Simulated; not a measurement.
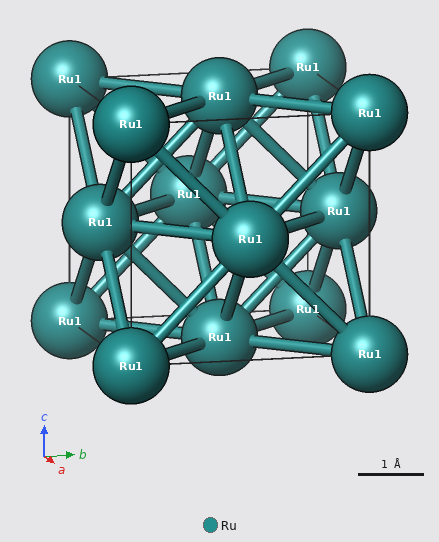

Fig. 1: The structure as given in the input (ball-and-stick view of the cell 4 times as large as that of the calculation, set on its symmetry axes, seen slightly off an axis; atoms are numbered from 1 in the order of the input). Near neighbours in the crystal (not all of them lie inside the picture): Ru has 12 Ru at 2.69 Å.

## Ru: a changed input and its effect

System: Ru (Fm-3m, 1 atom in the cell).
Method of the first run: DFT PBE, scalar-relativistic, plane waves, PAW, no spin polarisation.

The structure was made by a generator; it need not be a known phase. Text and figures count atoms from 1; the logs count them from 0 in places.

Input file, the first run:
```yaml
crystal:
  lattice:
    - [0.0, 1.9033641155, 1.9033641155]
    - [1.9033641155, 0.0, 1.9033641155]
    - [1.9033641155, 1.9033641155, 0.0]
  atoms:
    - { symbol: Ru, position: [0.0, 0.0, 0.0] }
basis:
  ecutwfc: 600
  ecutrho_ratio: 5
kpoints:
  mp_grid: { grid: [8, 8, 8] }
hamiltonian:
  xc: pbe
scf:
  occupations: { method: gaussian, width: 0.05 }
output:
  forces: true
  stress: true
  eigenvalues: true
```

Hardware: 4 threads of an Arm (aarch64) CPU, shared host.

Output, shortened to warnings, some set-up lines, iterations and results (the first run):
```
Basis set: ecut = 600 eV, 459 PW (Γ), exchange–correlation on 50×50×50 points (8 copies of the dense FFT grid, shifted against one another)
Symmetry: 48 space group operations
k-points: 29 of 512
Initial density: superposition of atomic densities (neutral atoms: chi_scale 0, normalization atom), corrected by the library's trained network
[...]
SCF iter   1: F=—  HF=-5878.615902 eV  |F-HF|=—  |Δ(HF+E_count)|=         —  Δρ=8.78e-3  dr2=2.47e-3  ethr=1.77e-3  ⟨swp⟩=5.2  Hψ=2014  notcnv=0
SCF iter   2: F=—  HF=-5878.615432 eV  |F-HF|=—  |Δ(HF+E_count)|=   4.69e-4  Δρ=4.25e-3  dr2=4.56e-4  ethr=1.54e-5  ⟨swp⟩=2.2  Hψ=743  notcnv=0
SCF iter   3: F=—  HF=-5878.615517 eV  |F-HF|=—  |Δ(HF+E_count)|=   8.44e-5  Δρ=1.26e-3  dr2=9.73e-5  ethr=2.85e-6  ⟨swp⟩=2.7  Hψ=548  notcnv=0
SCF iter   4: F=—  HF=-5878.615505 eV  |F-HF|=—  |Δ(HF+E_count)|=   1.22e-5  Δρ=1.24e-4  dr2=1.10e-6  ethr=6.08e-7  ⟨swp⟩=2.5  Hψ=504  notcnv=0
SCF iter   5: F=-5878.615505 eV  HF=-5878.615505 eV  |F-HF|=3.97e-8  |Δ(HF+E_count)|=   2.01e-7  Δρ=2.80e-5  dr2=8.03e-8  ethr=6.85e-9  ⟨swp⟩=2.2  Hψ=538  notcnv=0
SCF iter   6: F=-5878.615505 eV  HF=-5878.615505 eV  |F-HF|=3.73e-9  |Δ(HF+E_count)|=   6.89e-9  Δρ=7.39e-6  dr2=6.19e-9  ethr=5.02e-10  ⟨swp⟩=3.1  Hψ=1359  notcnv=0
SCF 1 converged in 6 iterations: F = -5878.615505 eV  dr2 = 6.19e-9
SCF converged after 6 iterations
Free energy (F): -5878.615505 eV
Harris-Foulkes:  -5878.615505 eV  (|F-HF|=3.73e-9)
Internal energy: -5878.613973 eV  (E = F + TS)
E sigma→0 (E₀):  -5878.614739 eV
Entropy (-TS):   -0.001532 eV (-1.532 meV/atom)
Fermi energy:    22.845634 eV
--- Per-component energies (eV) ---
  E_band       = -58.997659
  E_kinetic    = 514.100040
  E_local      = -1273.949722  (includes V_loc(G=0)·N_el)
  E_nonlocal   = 343.075574
  E_hartree    = 409.311893
  E_xc         = -190.496987
  E_vxc        = -239.157311  (∫ρ·V_xc dr)
  E_paw        = -3460.740694  (= ΣΔE_a)
  E_vpaw       = -221.693216  (= ΣTr[D̂ρ^β])
  E_aug_tail   = 0.000035  (compensation charges beyond the density's cutoff)
  E_ewald      = -2219.914112
  E_smearing   = -0.001532  (= −TS)
  E_closure    = 0.000000  (closes the sum)
  Σ components = -5878.615505   (vs F -5878.615505, Δ=0.00e0)
--- Forces (eV/Å), atoms counted from 1 ---
  atom   1  Ru    -0.00000000    -0.00000000    -0.00000000
  max |Σ_I F_I| component: 2.98e-32 eV/Å
--- Stress (GPa, compression-positive) ---
       -0.028172       0.000000       0.000000
       -0.000000      -0.028172       0.000000
       -0.000000       0.000000      -0.028172
  P = ⅓ Tr σ = -0.0282 GPa (-0.282 kbar)
```

For the second run the input was changed thus:
```diff
-  mp_grid: { grid: [8, 8, 8] }
+  mp_grid: { grid: [10, 10, 10] }
-  xc: pbe
+  xc: hse06
```

Predict how the results change.

The total energies belong to different methods, so their difference says nothing on which is more stable or more accurate. The pressure goes from −0.03 to −11.77 GPa. The functional changes from PBE to HSE06. The SCF takes 22 iterations against 6. The irreducible k-points go from 29 to 47.

Output, shortened to warnings, some set-up lines, iterations and results (the second run):
```
Warning: output.stress: scf.convergence.dr2_threshold = 1e-7 eV (the SCF's general default) is looser than the 1e-10 eV advised for a printed stress (1e-10 eV for each atom of the cell: 1). What an SCF threshold leaves in a stress goes as its square root, and in the free energy as the threshold itself, and one threshold admits the most on a small cell: of the crystals measured, under no hybrid …
Warning: output.stress: scf.exx.energy_threshold = 1e-6 eV is looser than the 1e-8 eV advised for a stress under a hybrid functional (1e-8 eV for each atom of the cell: 1). Every SCF of the exchange loop can meet its threshold on dr2 while the loop round them stops early: no threshold on dr2 bounds what that leaves in the stress. Set scf.exx.energy_threshold to 1e-8 eV or tighter. The threshold …
Basis set: ecut = 600 eV, 459 PW (Γ), exchange–correlation on 50×50×50 points (8 copies of the dense FFT grid, shifted against one another)
Symmetry: 48 space group operations
k-points: 47 of 1000
Initial density: superposition of atomic densities (neutral atoms: chi_scale 0, normalization atom), corrected by the library's trained network
[...]
SCF iter   1: F=—  HF=-5878.547820 eV  |F-HF|=—  |Δ(HF+E_count)|=         —  Δρ=6.85e-3  dr2=1.43e-3  ethr=1.77e-3  ⟨swp⟩=6.8  Hψ=2278  notcnv=0
SCF iter   2: F=—  HF=-5878.548108 eV  |F-HF|=—  |Δ(HF+E_count)|=   2.89e-4  Δρ=3.01e-3  dr2=2.45e-4  ethr=8.92e-6  ⟨swp⟩=3.1  Hψ=1405  notcnv=0  defer=2
SCF iter   3: F=—  HF=-5878.548203 eV  |F-HF|=—  |Δ(HF+E_count)|=   9.43e-5  Δρ=9.31e-4  dr2=3.68e-5  ethr=1.53e-6  ⟨swp⟩=2.8  Hψ=1016  notcnv=0
SCF iter   4: F=—  HF=-5878.548210 eV  |F-HF|=—  |Δ(HF+E_count)|=   7.10e-6  Δρ=1.03e-4  dr2=3.01e-7  ethr=1.88e-9  ⟨swp⟩=3.0  Hψ=2269  notcnv=0
SCF iter   5: F=—  HF=-5878.548210 eV  |F-HF|=—  |Δ(HF+E_count)|=   6.60e-7  Δρ=9.99e-6  dr2=5.56e-9  ethr=1.88e-9  ⟨swp⟩=3.0  Hψ=1151  notcnv=0
[... 16 lines ...]
SCF iter   6: F=-5880.099682 eV  HF=-5880.099682 eV  |F-HF|=3.55e-9  |Δ(HF+E_count)|=   3.03e-8  Δρ=8.39e-6  dr2=5.01e-9  ethr=3.04e-10  ⟨swp⟩=3.1  Hψ=1252  notcnv=0  defer=1
SCF 3 converged in 6 iterations: F = -5880.099682 eV  dr2 = 5.01e-9
SCF iter   1: F=—  HF=-5880.099682 eV  |F-HF|=—  |Δ(HF+E_count)|=         —  Δρ=1.35e-5  dr2=1.27e-8  ethr=1.72e-9  ⟨swp⟩=4.3  Hψ=1461  notcnv=0
SCF iter   2: F=-5880.099682 eV  HF=-5880.099682 eV  |F-HF|=1.75e-9  |Δ(HF+E_count)|=   5.10e-9  Δρ=1.19e-5  dr2=6.31e-9  ethr=5.34e-11  ⟨swp⟩=3.0  Hψ=1133  notcnv=0  defer=1
SCF 4 converged in 2 iterations: F = -5880.099682 eV  dr2 = 6.31e-9
  Residual-converged pass: ⟨swp⟩=3.0  Hψ=1124  notcnv=0  max |occ|·‖R‖ = 1.9e-6 eV (tolerance 1.9e-6 eV)  dr2=6.33e-9  dr2_onsite=2.55e-10  max |Δocc| = 2.1e-11
hybrid outer 3: dexx = +1.558e-8 eV, tail = 2.73e-8 eV, Δε = 1.82e-4 eV (about 2.89e-4 eV left of the loop's levels), ΔF = 6.61e-30 eV/Å (tail inf)
hybrid SCF converged: 3 outer / 16 inner (+6 warm-up), last move |dexx| = 1.56e-8 eV, tail = 2.73e-8 eV
Stability not checked: this state was not tested for a lower state beside it, because the functional holds exact exchange (a hybrid, or Hartree-Fock), whose exchange loop this test does not read (fock_operator; see scf.lower_state_search)
Free energy (F): -5880.099682 eV
Frozen-core exchange: fock
Harris-Foulkes:  -5880.099682 eV  (|F-HF|=1.75e-9)
Internal energy: -5880.096470 eV  (E = F + TS)
E sigma→0 (E₀):  -5880.098076 eV
Entropy (-TS):   -0.003212 eV (-3.212 meV/atom)
Fermi energy:    22.712838 eV
--- Per-component energies (eV) ---
  E_band       = -95.851116
  E_kinetic    = 513.594770
  E_local      = -1268.222749  (includes V_loc(G=0)·N_el)
  E_nonlocal   = 340.738464
  E_hartree    = 406.109766
  E_xc         = -152.440319
  E_vxc        = -189.690309  (∫ρ·V_xc dr)
  E_exx        = -54.384580  (= α·E_x^exact, valence–valence)
  E_paw        = -3445.087369  (= ΣΔE_a)
  E_vpaw       = -195.721910  (= ΣTr[D̂ρ^β])
  E_aug_tail   = 0.000035  (compensation charges beyond the density's cutoff)
  E_ewald      = -2219.914112
  E_core_change = -0.490376  (= ΣΔE_core)
  E_smearing   = -0.003212  (= −TS)
  E_closure    = 0.000000  (closes the sum)
  Σ components = -5880.099682   (vs F -5880.099682, Δ=0.00e0)
--- Forces (eV/Å), atoms counted from 1 ---
  atom   1  Ru    -0.00000000     0.00000000    -0.00000000
  max |Σ_I F_I| component: 6.57e-30 eV/Å
--- Stress (GPa, compression-positive) ---
      -11.767188      -0.000000      -0.000000
       -0.000000     -11.767188      -0.000000
       -0.000000      -0.000000     -11.767188
  P = ⅓ Tr σ = -11.7672 GPa (-117.672 kbar)
```

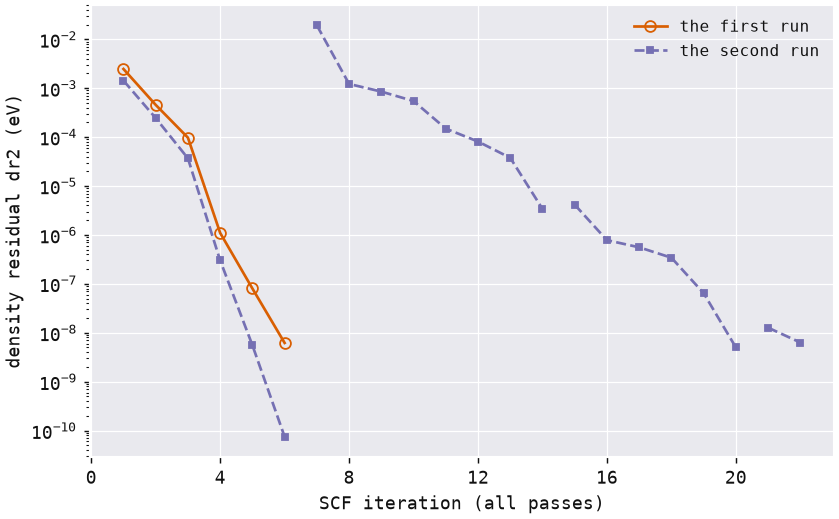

Fig. 2: Convergence of the two runs: density residual dr2 against the SCF iteration. A break in a curve parts two SCF passes. The first run takes 6 iterations in all, and the second run takes 22.

The two runs side by side:

| quantity | the first run | the second run |
| --- | --- | --- |
| outcome | converged | converged |
| free energy per atom (eV) | −5878.6155 | −5880.0997 |
| energy per atom, smearing taken to zero (eV) | −5878.6147 | −5880.0981 |
| gap on the mesh (eV) | 0.00 | 0.00 |
| pressure (GPa) | −0.03 | −11.77 |
| largest force (eV/Å) | 0.000 | 0.000 |
| SCF iterations | 6 | 22 |
| irreducible k-points | 29 | 47 |
| plane waves at Γ | 459 | 459 |

For the second run: Warnings: the exchange loop's threshold is looser than advised for the stress; the SCF threshold is looser than advised for the printed stress. The cell is under a tension of 11.8 GPa at this level, so it is not at its volume of zero pressure.

Wall time of the runs: PBE single point, 0.26 s; HSE06 single point, 15 s. They ran on 4 threads (processor not recorded). The times give a sense of scale, and aren't a controlled comparison. The program was a development build.
